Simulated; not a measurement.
The compound is WO₂ (space group P4_2/mnm, No. 136), taken as coordinates from a relaxation with the program, DFT, PAW plane waves, lda; the starting structure was generated, so it need not be a known form of this composition.

```cif
data_structure
_symmetry_space_group_name_H-M 'P 1'
_symmetry_Int_Tables_number 1
_cell_length_a 4.9150
_cell_length_b 4.9150
_cell_length_c 2.6654
_cell_angle_alpha 90.000
_cell_angle_beta 90.000
_cell_angle_gamma 90.000
_cell_volume 64.39
loop_
_atom_site_label
_atom_site_type_symbol
_atom_site_fract_x
_atom_site_fract_y
_atom_site_fract_z
_atom_site_occupancy
W1 W 0.00000 0.00000 0.00000 1
W2 W 0.50000 0.50000 0.50000 1
O1 O 0.28068 0.28068 0.00000 1
O2 O 0.71932 0.71932 0.00000 1
O3 O 0.78068 0.21932 0.50000 1
O4 O 0.21932 0.78068 0.50000 1
```

Bonds are taken as O–W below 2.3 Å and W–W below 3 Å. Simplification: prune 0- and 1-connected atoms, fold 2-connected ones into links.

What net does this leave?

The result is a binodal (3,8)-connected, three-periodic net: O is a 3-connected node; W is an 8-connected node, in the ratio 2:1. It is a single net, without interpenetration.

```
node  links       point symbol               coordination sequence
   O      3               3·5²   3 18 33 78 97 180 193 318 321 500
   W      8  3⁴·4²·5⁶·6¹²·7³·8  8 18 48 66 128 146 248 258 408 402
```

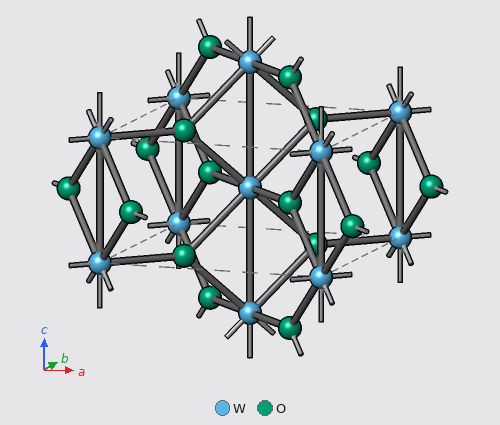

Nodes are coloured by topological kind. Edges to nodes outside the piece are drawn as stubs.

Timing: the run behind this (6 atoms in its input) took 85 s of wall time on 2 threads of Arm Neoverse V1, with a peak memory of 0.4 GiB. Command: `dft run input.yaml --threads 2 --pin off --max-ram 4096MiB --backend cpu --events-out ev --progress --plain --runs-dir out`. The host was shared with other jobs. The program was a development build.
